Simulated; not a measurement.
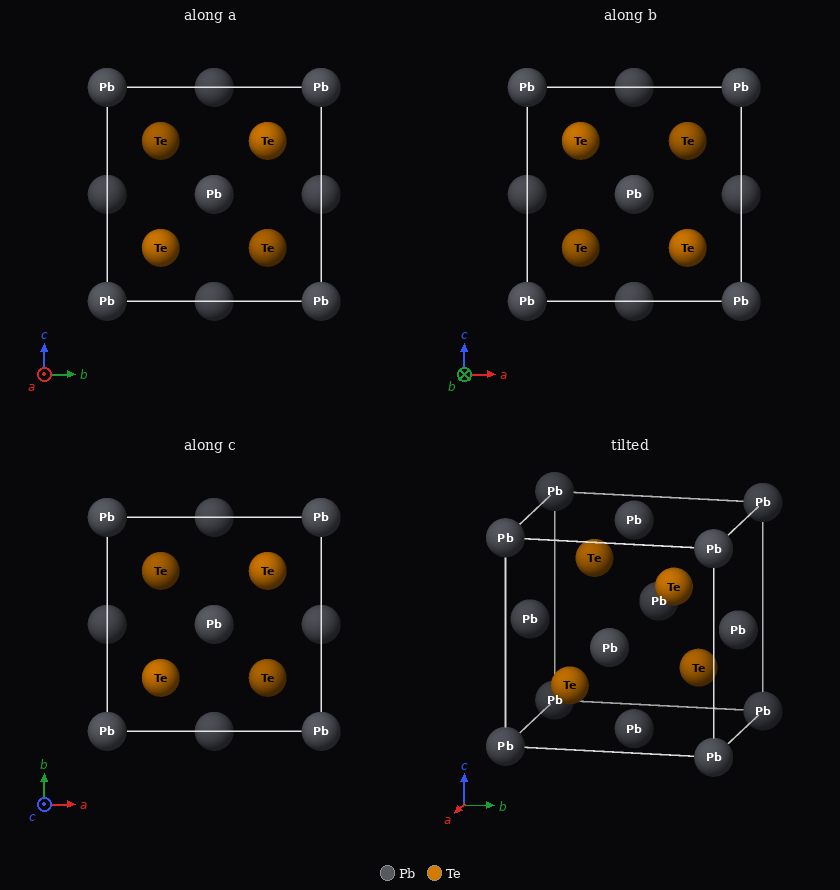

The figure gives a spheres-only picture of the atoms, viewed along the a axis, along the b axis, along the c axis and slightly off an axis. The lines enclose the conventional unit cell; boundary atoms appear with their images.

Lattice parameters: a = 7.3274 Å, b = 7.3274 Å, c = 7.3274 Å, α = 90.000°, β = 90.000°, γ = 90.000°.

Put the structure into a CIF in P1 with every atom of the cell.

```cif
data_structure
_symmetry_space_group_name_H-M 'P 1'
_symmetry_Int_Tables_number 1
_cell_length_a 7.3274
_cell_length_b 7.3274
_cell_length_c 7.3274
_cell_angle_alpha 90.000
_cell_angle_beta 90.000
_cell_angle_gamma 90.000
_cell_volume 393.42
loop_
_atom_site_label
_atom_site_type_symbol
_atom_site_fract_x
_atom_site_fract_y
_atom_site_fract_z
_atom_site_occupancy
Pb1 Pb 0.0000 0.0000 0.0000 1
Te1 Te 0.2500 0.2500 0.7500 1
Pb2 Pb 0.0000 0.5000 0.5000 1
Te2 Te 0.2500 0.7500 0.2500 1
Pb3 Pb 0.5000 0.0000 0.5000 1
Te3 Te 0.7500 0.2500 0.2500 1
Pb4 Pb 0.5000 0.5000 0.0000 1
Te4 Te 0.7500 0.7500 0.7500 1
```

The structure was taken from a structure type filled with these elements by a generator (whether the compound takes this form wasn't checked). The cell was then strained or its atoms displaced on purpose. It was run through an electronic-structure code as a DFT input.

Run time: the PBE single point behind this (2 atoms in its input) needed 1.4 s on 4 threads (processor not recorded). The program was a development build.
